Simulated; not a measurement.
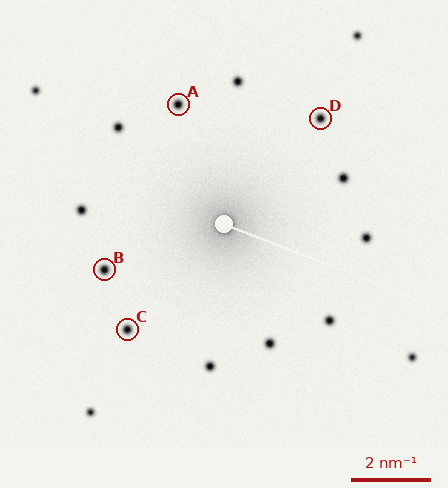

Simulated selected-area electron diffraction pattern (200 kV, kinematic approximation, thin crystal, B = 0.5 Å² for all atoms). The zone axis points towards the electron source and the pattern is seen from the source side.

Crystal: Tl, space group Pm-3n (No. 223), a = 6.148 Å. Structure: coordinates from a relaxation with DFT PBEsol, scalar-relativistic, plane waves, PAW; the starting structure was generated, so it need not be a known form of this composition.

Spot A is indexed -2 0 0 and spot B 0 -2 0.

**Index the other marked spots.**

C = −(1/2)A + B = 1 -2 0 (d = 2.749 Å). D = (1/2)A − B = -1 2 0 (d = 2.749 Å).

**Which zone axis is this?**

The cross product of A and B is parallel to [001]; every spot obeys hu + kv + lw = 0.

**What are the spacings of A and B and the angle between them?**

d(A) = 3.074 Å, d(B) = 3.074 Å, and the angle is 90.0°.

Timing: the PBEsol cell relaxation behind this (8 atoms in its input) took 23 s of wall time on one thread (processor not recorded). The program was a development build.
